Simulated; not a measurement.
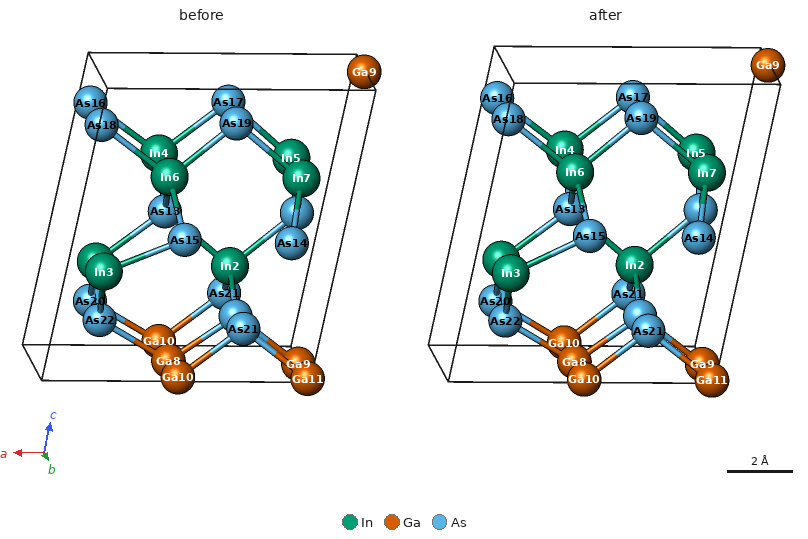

The structure of a crystal of In7Ga4As12 (a generated structure, set up in P1) (coarse preliminary run) before (left) and after (right) a relaxation, at one scale.

A ball-and-stick model of the cell of the calculation, seen from a free direction.

Case: 1 of 8 In atoms taken out at random, relaxed further on a centred mesh.

The calculation used DFT PBE, scalar-relativistic, plane waves, PAW. (plane-wave cutoff 420 eV; k-point mesh 3 × 3 × 3; occupations gaussian; smearing width 0.1 eV; no spin polarisation; cell and atoms relaxed; force threshold 0.04 eV/Å; at most 25 steps)

What changed between the two?

The energy falls by 2.5 meV per atom in 3 accepted moves (4 points after the start). Largest force component: 0.19 eV/Å at the start, 0.013 eV/Å at the end. Pressure: 0.07 GPa at the start and −0.02 GPa at the end. At 1 point the geometry stayed and the basis and grid were re-selected for the new cell (energy shift of less than 0.05 meV per atom at most each time). The atom that moves furthest relative to the cell is an As atom (0.12 Å along [−1 0 2]). Largest moves by element: As 0.12 Å, In 0.09 Å, Ga 0.04 Å. The drawn cell changes as follows: a 8.347 → 8.284 Å (−0.7 %), b 8.346 → 8.288 Å (−0.7 %), c 9.330 → 9.531 Å (+2.2 %), β 102.7° → 102.5°, γ 89.7° → 90.1°; the volume changes by +0.7 %. Some distances before and after: As–Ga 2.531 → 2.505 Å, As–Ga 2.555 → 2.535 Å, As–In 2.693 → 2.711 Å, As–In 2.689 → 2.673 Å. Among the angles between lasting bonds that change: As–In–As 137.4° → 129.1°, In–As–In 94.0° → 98.6°, In–As–In 115.7° → 112.0°. The space group stays P1 (No. 1).

Run time: the PBE cell relaxation behind this (23 atoms in its input) needed 3 min of wall time on 4 threads of Intel Xeon 6975P-C (Granite Rapids), with a peak memory of 3.2 GiB. Launch command: `dft run input.yaml --threads 4 --pin off --max-ram 9216MiB --backend cpu --events-out ev --progress --plain --runs-dir out`. The host was shared, so the time is rough. The program was a development build.
